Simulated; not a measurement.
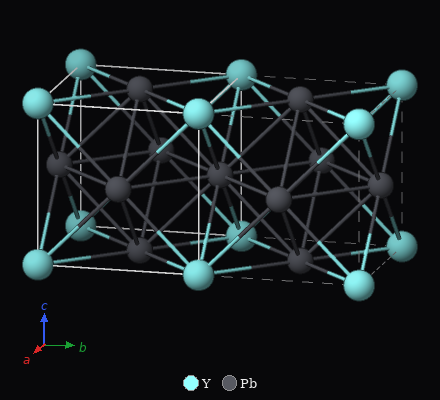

The structure; the drawing may span several cells.

Structure (in its standard cell), the input geometry of an electronic-structure calculation (not necessarily at equilibrium):

```
Y Pb
1.0
     4.83902    0.00000    0.00000
     0.00000    4.83902    0.00000
     0.00000    0.00000    4.83902
Y Pb
1 3
Cartesian
  0.0000 0.0000 0.0000
  0.0000 2.4195 2.4195
  2.4195 2.4195 0.0000
  2.4195 0.0000 2.4195
```

Predict the [001] zone-axis pattern (200 kV, kinematic, B = 0.5 Å²).

The spots form a square net with both shortest vectors at d = 4.84 Å, 90.0° apart. They are 1 0 0 (weak) and 0 1 0 (weak). The pattern has symmetry 4mm. No reflection of this zone is absent.

Strongest reflections with d > 1.49 Å, one of each family (|F|² from tabulated Gaussian fits of the electron scattering factors, times a small damping for the curvature of the Ewald sphere):

```json
{"hkl": "2 0 0", "d (Å)": "2.420", "I (strongest = 100)": "100"}
{"hkl": "2 2 0", "d (Å)": "1.711", "I (strongest = 100)": "54"}
{"hkl": "1 1 0", "d (Å)": "3.422", "I (strongest = 100)": "1"}
{"hkl": "2 1 0", "d (Å)": "2.164", "I (strongest = 100)": "1"}
{"hkl": "3 0 0", "d (Å)": "1.613", "I (strongest = 100)": "1"}
{"hkl": "1 0 0", "d (Å)": "4.839", "I (strongest = 100)": "1"}
```

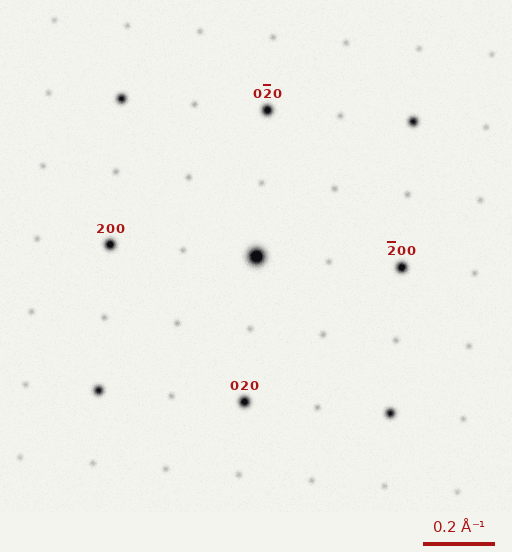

Calculated pattern, seen from the source side with [001] pointing towards the source.

The PBE single point behind this (4 atoms in its input) took 7.2 s of wall time on 2 threads (processor not recorded). The program was a development build.
